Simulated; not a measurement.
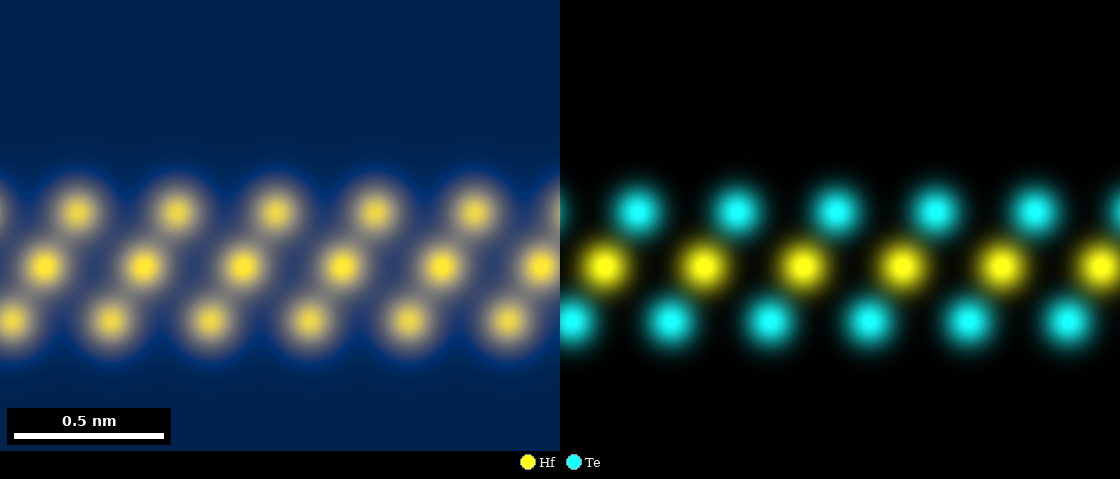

Cross-section of a sheet of composition HfTe2, seen along a direction in its plane, the normal pointing up. Simulated as the projected potential of neutral atoms (B = 0.5 Å²) blurred by a 1.20 Å probe, the thin-sample limit of integrated differential phase contrast. Model: the end point of a relaxation in a fixed cell with DFT PBE+D3(BJ), scalar-relativistic, plane waves, PAW; the starting structure was generated, so it need not be a known form of this composition. The right panel is a simulated map of the elements in the same area (atoms counted along the beam, one colour per element).

**How many atomic planes does the slab have, and what do they hold from top to bottom?**

3 planes (atoms within 0.35 Å in height count as one plane):

| plane | content | depth below the top plane (Å) |
| --- | --- | --- |
| 1 | Te | 0.0 |
| 2 | Hf | 1.8 |
| 3 | Te | 3.7 |

**How thick is it, and how does it end on either side?**

The outermost planes are 3.7 Å apart. The upper face ends in Te and the lower in Te, so the sequence of planes is the same from both sides.

Timing: the PBE+D3(BJ) relaxation behind this (3 atoms in its input) took 59 s on one thread (processor not recorded). The program was a development build.
